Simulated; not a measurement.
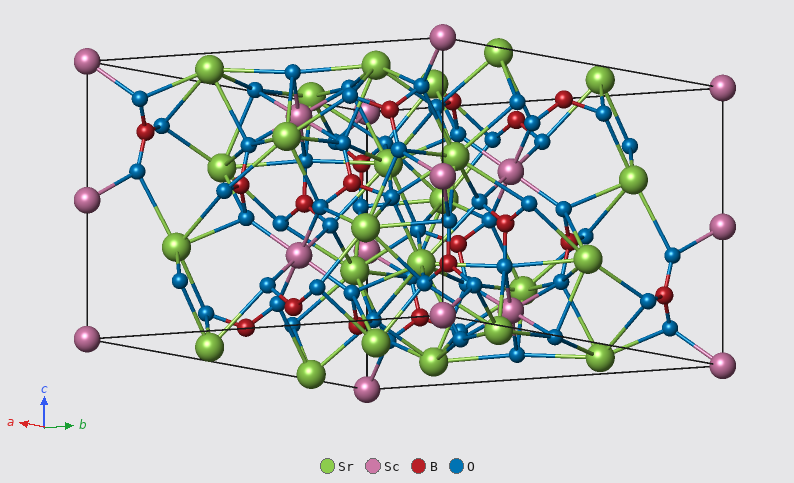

Ball-and-stick drawing of the structure, looking from a general direction. Atoms at the boundary of the conventional unit cell (the box) are drawn once for each face, edge or corner they touch.

Caption:

The solid is Sr3ScB3O9. It is rhombohedral (trigonal R), space group R-3 (No. 148). In the cell are 18 Sr, 6 Sc, 18 B, 54 O, which makes 6 formula units. The coordination shell of Sr holds nine O. The neighbours of Sc are six O in a distorted octahedral arrangement. The neighbours of B are three O in a trigonal planar arrangement. O takes three kinds of site: 18f with two Sr, one Sc and one B; 18f with four Sr and one B in a distorted trigonal bipyramidal arrangement; 18f with three Sr, one Sc and one B in a distorted trigonal bipyramidal arrangement. With all bonds counted the structure is a three-dimensional framework. Leaving out the bonds to Sr, what remains is ScB3O9 chains along [001].

The initial geometry was a structure as deposited in the Crystallography Open Database. Earlier steps of the study may have refined or changed the cell and positions. A calculation with the program used it as input.

Cost: the run behind this (32 atoms in its input) took 39 s on one thread of Arm Neoverse V2. Launch command: `dft run input.yaml --threads 1 --pin off --max-ram 3072MiB --backend cpu --events-out ev --progress --plain --runs-dir out`. The host was shared with other jobs. The program was a development build.
